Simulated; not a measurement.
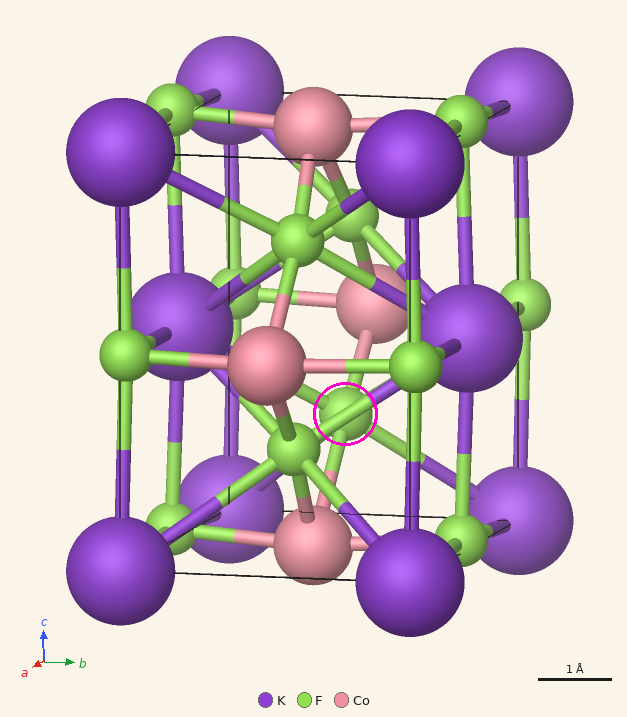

View slightly off an axis, drawn as a ball-and-stick model. The lines enclose the unit cell; boundary atoms appear with their images.

Read off the composition.

Answer. KCoF3. The cell holds 2 K, 2 Co, 6 F, counting shared atoms by their share.

Does the bonding give isolated units, chains, sheets or a framework?

Answer. The bonds build a three-dimensional framework.

If the small displacements are ignored, what structure is it?

Answer. It is a distorted form of a primitive cubic structure, space group Pm-3m (No. 221) within 0.45 Å: cubic perovskite.

The geometry is that of a known structure type with the cell strained and the atoms shaken on purpose, without relaxation. It went into a calculation with the program.

Cost: the run behind this (10 atoms in its input) needed 2.5 min (wall time) on 2 threads (processor not recorded). The program was a development build.
